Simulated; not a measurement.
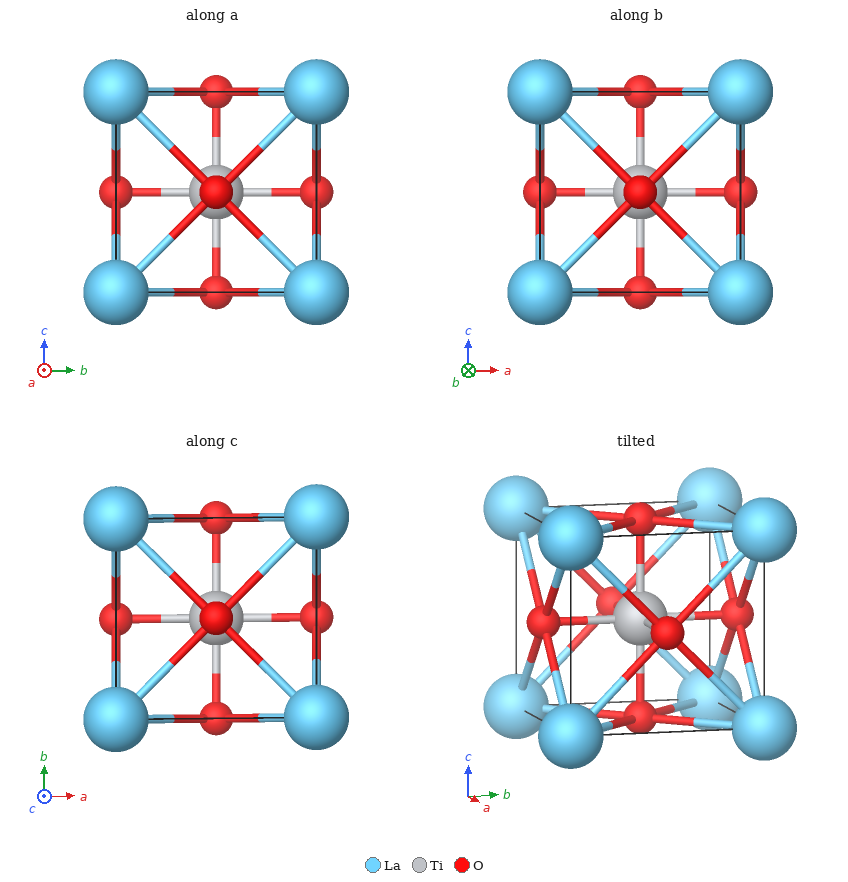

Ball-and-stick representation of a periodic structure, projected along the a axis, along the b axis, along the c axis and slightly off an axis. Lines trace the edges of the unit cell.

Lattice parameters: a = 3.9537 Å, b = 3.9537 Å, c = 3.9536 Å, α = 90.000°, β = 90.000°, γ = 89.427°.

Reconstruct the structure as a CIF in P1 with every atom of the cell.

```cif
data_structure
_symmetry_space_group_name_H-M 'P 1'
_symmetry_Int_Tables_number 1
_cell_length_a 3.9537
_cell_length_b 3.9537
_cell_length_c 3.9536
_cell_angle_alpha 90.000
_cell_angle_beta 90.000
_cell_angle_gamma 89.427
_cell_volume 61.80
loop_
_atom_site_label
_atom_site_type_symbol
_atom_site_fract_x
_atom_site_fract_y
_atom_site_fract_z
_atom_site_occupancy
La1 La 0.0000 0.0000 0.0000 1
Ti1 Ti 0.5000 0.5000 0.5000 1
O1 O 0.0000 0.5000 0.5000 1
O2 O 0.5000 0.5000 0.0000 1
O3 O 0.5000 0.0000 0.5000 1
```

The initial geometry was a structure type known for this compound. The cell was then strained or its atoms displaced on purpose. It was run through an electronic-structure code as a DFT input.

Timing: the PBE single point with spin-orbit coupling behind this (5 atoms in its input) needed 38 s of wall time on 4 threads of Intel Xeon Platinum 8488C (Sapphire Rapids), with a peak memory of 1.2 GiB. The host was shared, so the time is rough. The program was a development build.
